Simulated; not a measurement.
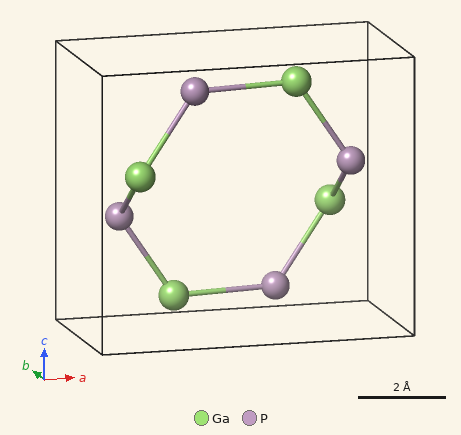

Crystal structure, ball-and-stick style, seen slightly off an axis. Lines trace the edges of the conventional unit cell. Cell: a = 7.51 Å, b = 3.94 Å, c = 6.61 Å, α = 90.00°, β = 90.00°, γ = 90.00°.

Source of the structure: a structure type filled with these elements by a generator (whether the compound takes this form wasn't checked). Earlier steps of the study may have refined or changed the cell and positions. It went into a calculation with the program.

> Explain the picture.

The solid is GaP. The lattice is primitive orthorhombic and the space group Pnma (No. 62). It has 8 atoms to the cell (4 Ga, 4 P). Ga is linked to four P in a distorted tetrahedral arrangement at about 2.3 to 2.4 Å. The neighbours of P are four Ga at about 2.3 to 2.4 Å. The bonds build a three-dimensional framework.

Method used: DFT PBE, scalar-relativistic, plane waves, PAW. It ran with 420 eV cutoff, a 4×8×4 mesh of k-points, Gaussian smearing of 0.02 eV, no spin polarisation.

> Classify it as metallic or gapped, with the value.

A semiconductor at this level, with a gap of 1.02 eV, indirect.

> List the Bader charges.

Ga +0.85 e; P -0.85 e.

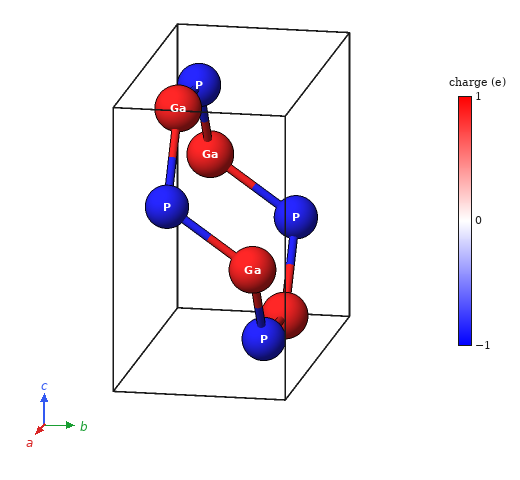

The atoms coloured by those charges. The run's cell of 8 atoms is drawn.

> Are forces and stress small enough to call this relaxed?

Yes. The largest force is 0.01 eV/Å. The pressure is 0.0 GPa, close to zero.

Timing: the PBE single point behind this (8 atoms in its input) took 3.6 min of wall time on one thread of Arm Neoverse V2, with a peak memory of 1.1 GiB. The command was `dft run input.yaml --threads 1 --pin off --max-ram 2560MiB --backend cpu --events-out ev --progress --plain --runs-dir out`. The host was shared, and the program was a development build.
